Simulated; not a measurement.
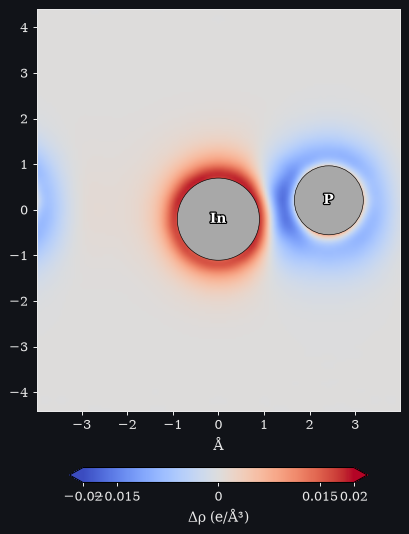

InP (slab). Difference of the valence pseudo-densities of two functionals at the same geometry, on the (110) plane of the calculation cell, a cut from vacuum to vacuum: LDA less r2SCAN.

Both computed with an electronic-structure code (plane waves, PAW), on the same k-point mesh. Grey discs cover the atomic cores.

```yaml
crystal:
  lattice:
    - [4.19552, 0.00000, 0.00000]
    - [-2.09776, 3.63342, 0.00000]
    - [0.00000, 0.00000, 24.60000]
  atoms:
    - { symbol: In, position: [0.33333, 0.66667, 0.32492] }
    - { symbol: P, position: [0.66667, 0.33333, 0.34175] }
```

**What does the difference map show?**

Against r2SCAN, LDA gives more density around In (+0.015 e/Å³ on average at 1.1 Å from the nucleus), less density around P (−0.009 e/Å³ on average at 0.9 Å from the nucleus) and a change of −0.007 e/Å³ at the midpoint of In–P.

Wall times with 2 atoms in the input: LDA single point, 6 s; r2SCAN single point, 16 s. They ran on 2 threads of AMD EPYC 7R13 (Zen 3). Each time covers all that its run computed. The hosts were shared with other jobs. The program was a development build.
